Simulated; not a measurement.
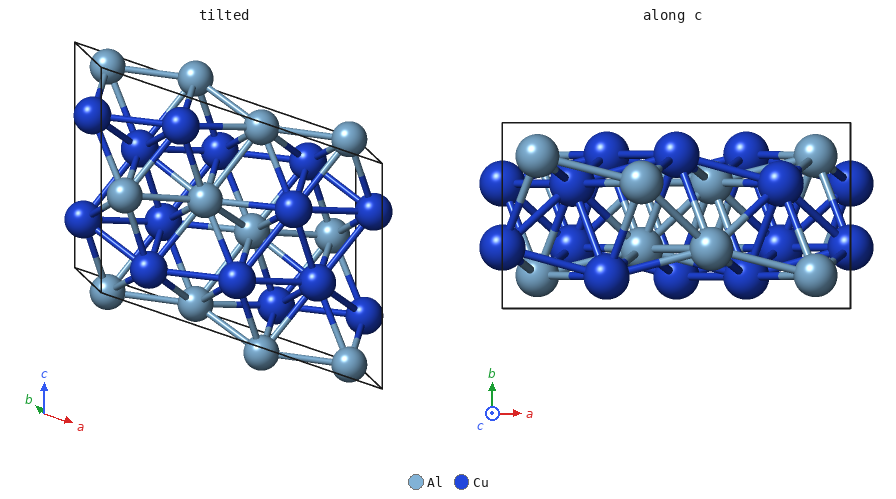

Ball-and-stick representation of a periodic structure, projected slightly off an axis and along the c axis. The frame is the conventional unit cell; atoms at its boundary are shown with their periodic copies. Cell: a = 9.06 Å, b = 4.53 Å, c = 6.80 Å, α = 90.00°, β = 110.40°, γ = 90.00°.

Its origin is a structure type filled with these elements by a generator (whether the compound takes this form wasn't checked). Earlier steps of the study, as a rule a relaxation of our own, may have changed the cell and positions, so they can lie some per cent off the listed ones. The program was used for an electronic-structure calculation on it.

**Describe the crystal.**

The stoichiometry is Al$_{2}$Cu$_{3}$. Its lattice is base-centred monoclinic, its space group C2/c (No. 15). With Z = 4, the cell contains 8 Al, 12 Cu. Al bonds to nine Cu and three Al in a distorted anticuboctahedral arrangement (about 2.6 to 2.7 Å to Cu, 2.6 to 2.7 Å to Al). Cu is linked to six Al and six Cu in an anticuboctahedral arrangement (about 2.6 to 2.7 Å to Al, 2.6 to 2.7 Å to Cu). The bonds build a three-dimensional framework.

Method used: DFT PBE, scalar-relativistic, plane waves, PAW. It ran with plane waves to 420 eV, k-points about 0.16 Å⁻¹ apart, Gaussian smearing of 0.1 eV, no spin polarisation.

**Predict the gap.**

No gap: in this calculation bands cross the Fermi level.

**How charged are the atoms, by the Bader scheme?**

Al +0.99 e; Cu -0.72 to -0.63 e.

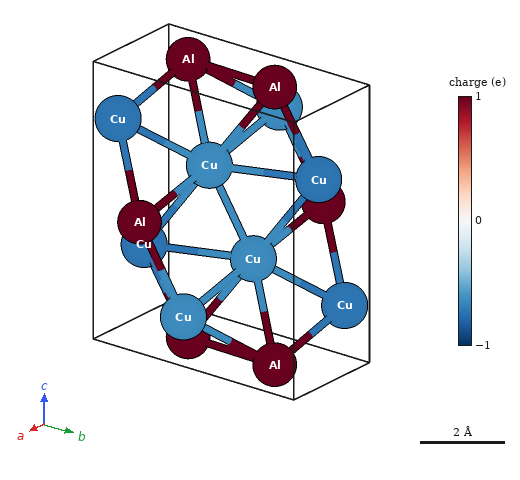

The atoms coloured by those charges. The run's cell of 10 atoms is drawn in a reduced setting, so axes and origin can differ from the first picture.

**Does this geometry sit at a stationary point of the energy?**

Yes. All forces vanish to within 0.01 eV/Å. The pressure is 0.0 GPa, close to zero.

Time and hardware: the PBE single point behind this (10 atoms in its input) took 2.2 min on 4 threads of Intel Xeon Platinum 8259CL (Skylake/Cascade Lake), with a peak memory of 2.4 GiB. The command was `dft run input.yaml --threads 4 --pin off --max-ram 8192MiB --backend cpu --events-out ev --progress --plain --runs-dir out`. The host was shared, and the program was a development build.
